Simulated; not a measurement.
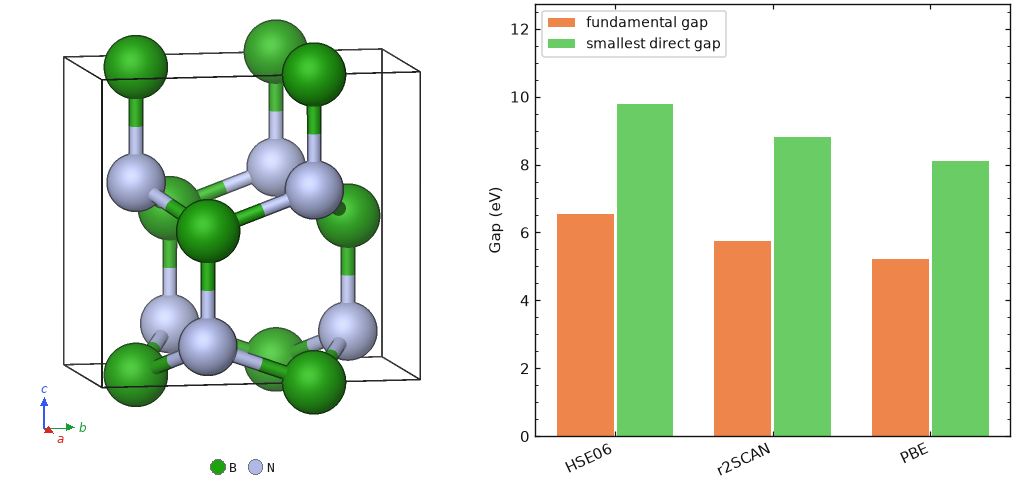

Gaps of BN, space group Cmc2_1, 4 atoms in the cell, wurtzite type, uniaxial (x) strain +1.5%, at several levels of theory on one cell (plane waves and PAW; edges over the mesh and the special points).

### How does the gap depend on the level, and does its kind change?

In rising order: PBE 5.21 eV, r2SCAN 5.75 eV and HSE06 6.53 eV. It is indirect at every level.

Time and hardware: 3 timed runs behind this took 6.1 s to 2.9 min of wall time each, on 4 threads of Intel Xeon at 2.5 GHz (Skylake/Cascade Lake). Shared hosts; development build.
